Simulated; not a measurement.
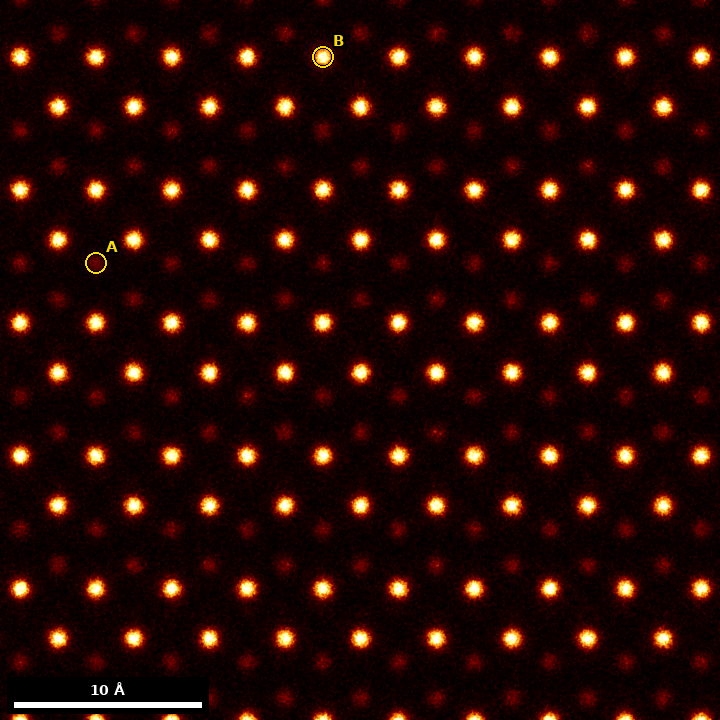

HAADF-like image of ThSeO (P4/nmm, No. 129) along [100]. Simulated incoherent Z contrast: every atom adds Z^1.7 spread by a probe of 0.72 Å full width; channelling and multiple scattering are left out. The probe carries 25 % of its weight in a tail 2.5 times as wide. Shot noise was added. Structure: coordinates from a relaxation at fixed volume with DFT PBE, scalar-relativistic, plane waves, PAW.

```xyz
6
Lattice="4.0349 0.0000 0.0000 0.0000 4.0349 0.0000 0.0000 0.0000 7.0914" Properties=species:S:1:pos:R:3 pbc="T T T"
Th    2.0174    0.0000    1.3310
Th    0.0000    2.0174    5.7604
O     0.0000    0.0000    0.0000
O     2.0174    2.0174    0.0000
Se    2.0174    0.0000    4.5110
Se    0.0000    2.0174    2.5804
```

### What lies under each ring?

A: Se (1 Se per 4.03 Å along the beam; about 20 % of the brightest peak). B: Th (1 Th per 4.03 Å along the beam; the brightest kind). Brightness is counted from the darkest point of the image.

Run time: the PBE fixed-volume relaxation behind this (6 atoms in its input) needed 6.5 s (wall time) on 8 threads of Arm Neoverse V1. Launch command: `dft run input.yaml --threads 8 --pin off --max-ram 12288MiB --backend cpu --events-out ev --progress --plain --runs-dir out`. The host was shared, and the program was a development build.
